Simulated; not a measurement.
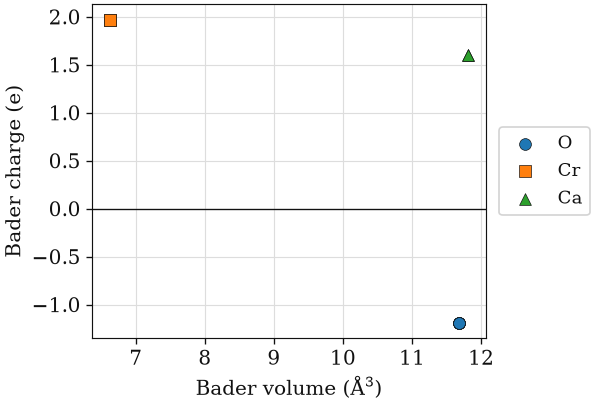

Bader charges of the atoms (positive: electrons lost), against the volumes of their basins.

System: CaCrO₃, space group Pm-3m, 10 atoms in the cell, a structure borrowed from another compound; a = 5.33 Å, b = 5.33 Å, c = 5.33 Å, α = 60.00°, β = 60.00°, γ = 60.00°.

Method: DFT with PBE, PAW plane waves, spin-polarised, 6×6×6 k mesh, 420 eV cutoff, Fermi-Dirac smearing of 0.1 eV.

### What are the charges by element?

The Bader charges are Cr +1.97 e, Ca +1.60 e and O −1.19 e. Summed over the cell, Cr gives up most (3.9 e) and O takes most (7.1 e).

### Which atoms take the most room?

Ca has the largest basins, 11.8 Å³ on average, and Cr the smallest, 6.6 Å³.

This magnetic state lies 25 meV an atom above the lowest one found. The structure was built from a prototype or by substitution, so it need not be a known phase.

Run time: the run behind this (10 atoms in its input) took 65 s (wall time) on 2 threads (processor not recorded). The program was a development build.
